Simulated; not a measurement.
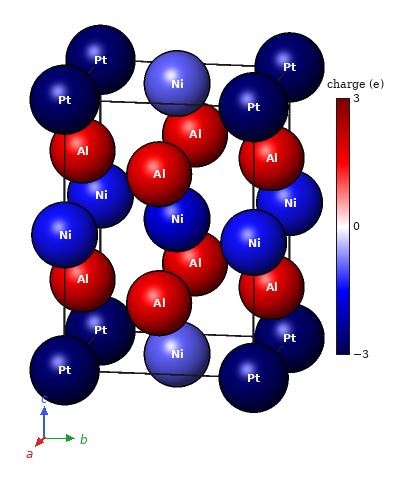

The structure above is drawn in spheres-only style and viewed slightly off an axis. The frame is the simulation cell; atoms at its boundary are shown with their periodic copies. The atoms of this Al₄Ni₃Pt cell are coloured by their Bader charge.

All computed values are from DFT LDA, scalar-relativistic, plane waves, PAW. Settings: a cutoff energy of 420 eV, 10×10×6 k-mesh, Gaussian smearing of 0.1 eV, no spin polarisation (a spin-restricted run, not always the ground state). The pressure of the cell is -10 GPa.

Question: Which atoms are positive and which negative?

Answer: Most positive: Al; most negative: Pt. Charges: about Al +1.7 e; Ni -1.7 to -0.9 e; Pt -2.7 e.

The model was built from a structure type filled with these elements by a generator (whether the compound takes this form wasn't checked). Earlier steps of the study, as a rule a relaxation of our own, may have changed the cell and positions, so they can lie some per cent off the listed ones. It was run through an electronic-structure code as a DFT input.

At this level of theory the run's own cell isn't at rest (stretched, at -10 GPa), so its distances can differ from those at equilibrium, the more so the softer the solid.

Cost: the LDA single point behind this (8 atoms in its input) needed 5 min of wall time on one thread of Intel Xeon at 2.5 GHz (Skylake/Cascade Lake), with a peak memory of 0.82 GiB. The command was `dft run input.yaml --threads 1 --pin off --max-ram 2560MiB --backend cpu --events-out ev --progress --plain --runs-dir out`. The host was shared with other jobs. The program was a development build.
